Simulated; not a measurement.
System: ZnSe, space group P6_3mc (No. 186) (cell built by us, not taken from a database).

Input file:
```
crystal:
  lattice:
    - [3.9774669781, 0.0, 0.0]
    - [-1.988733489, 3.4445874457, 0.0]
    - [0.0, 0.0, 6.5309508399]
  atoms:
    - { symbol: Zn, position: [0.3333333333, 0.6666666667, 0.0005085357] }
    - { symbol: Zn, position: [0.6666666667, 0.3333333333, 0.5005085357] }
    - { symbol: Se, position: [0.3333333333, 0.6666666667, 0.3744914643] }
    - { symbol: Se, position: [0.6666666667, 0.3333333333, 0.8744914643] }
kpoints:
  mp_grid: { grid: [6, 6, 4] }
hamiltonian:
  xc: pbesol
scf:
  occupations: { method: fixed }
phonons:
  method: dfpt
  dielectric: true
  qpoints: [[0, 0, 0]]
  rigid_motions: translations
```

Run as:
```bash
dft run input.yaml --threads 2 --pin off --max-ram 2211MiB --backend cpu --events-out ev --progress --plain --runs-dir out
```

How it was computed, with an electronic-structure code: perturbation theory at the zone centre of a relaxed insulator, optical modes (intensities summed over a level), dielectric tensors and Born charges, a negative frequency is imaginary, spin-unpolarised plane waves. Level: PBEsol.

- periodic directions: 3
- potentials: PAW
- wave cutoff: 420 eV
- k mesh: 6×6×4

Describe the result: the infrared spectrum of the zone-centre phonons.

The strongest infrared line is at 210.3 cm⁻¹, followed by 207.8 (57 % of it).

```csv
frequency (cm⁻¹),degeneracy,infrared ((debye/Å)²/amu)
51.3,2,0
169.9,1,0
206.3,2,0
207.8,1,5.5
210.3,2,9.69
213.8,1,0
```

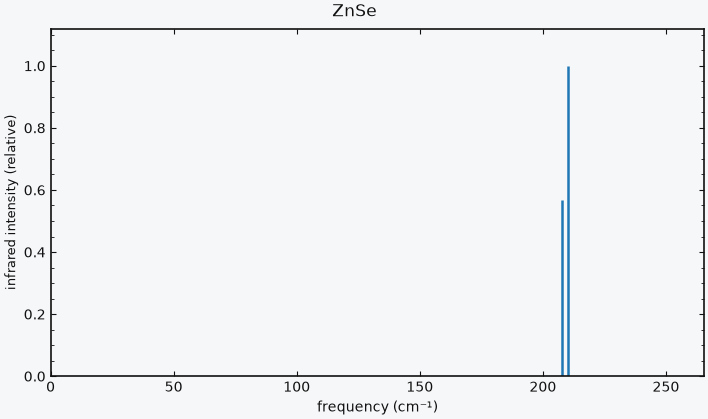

The spectrum is scaled to its strongest line. These are zero-field (TO) frequencies; inactive modes don't show.

Caveats: response not fully shown to be converged on the k mesh.

Time and hardware: a run of the PBEsol phonon calculation behind this took 4.1 min of wall time on 2 threads (processor not recorded). The program was a development build.
